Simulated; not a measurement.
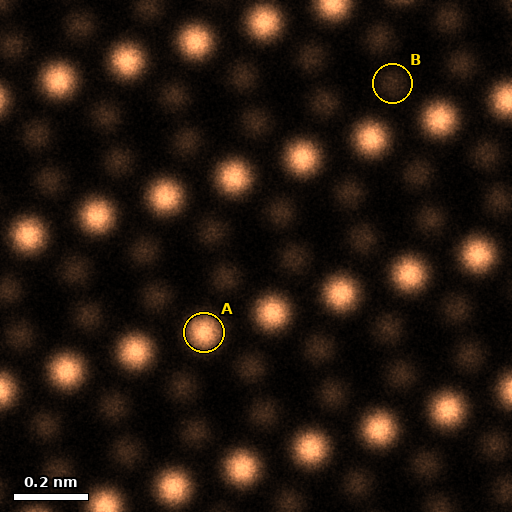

Dark-field STEM-like image of ThGe$_{2}$ (P6/mmm, No. 191) along [102]. Simulation: incoherent imaging, intensity Z^1.6 per atom, probe width 0.70 Å, thin sample. The probe carries 15 % of its weight in a tail 2.5 times as wide. Shot noise was added. Atomic positions: the end point of a relaxation at fixed volume with the program, DFT PBE, scalar-relativistic, plane waves, PAW; the starting structure was generated, so it need not be a known form of this composition.

Space group P6/mmm (No. 191). a = 4.452 Å, b = 4.452 Å, c = 4.025 Å, α = 90.00°, β = 90.00°, γ = 120.00°
```tsv
atom	site	symmetry	x	y	z
Th	1a	6/mmm	0.0000	0.0000	0.0000
Ge	2d	-6m2	0.3333	0.6667	0.5000
```

**Assign the marked columns.**

A: Th (1 Th per 9.20 Å along the beam; the brightest kind). B: Ge (1 Ge per 9.20 Å along the beam; about 20 % of the brightest peak). Brightness is counted from the darkest point of the image.

Cost: a run of the PBE fixed-volume relaxation behind this (3 atoms in its input) took 35 s of wall time on 2 threads (processor not recorded). The command was `dft run input.yaml --threads 2 --pin off --max-ram 2662MiB --backend cpu --events-out ev --progress --plain --runs-dir out`. The program was a development build.
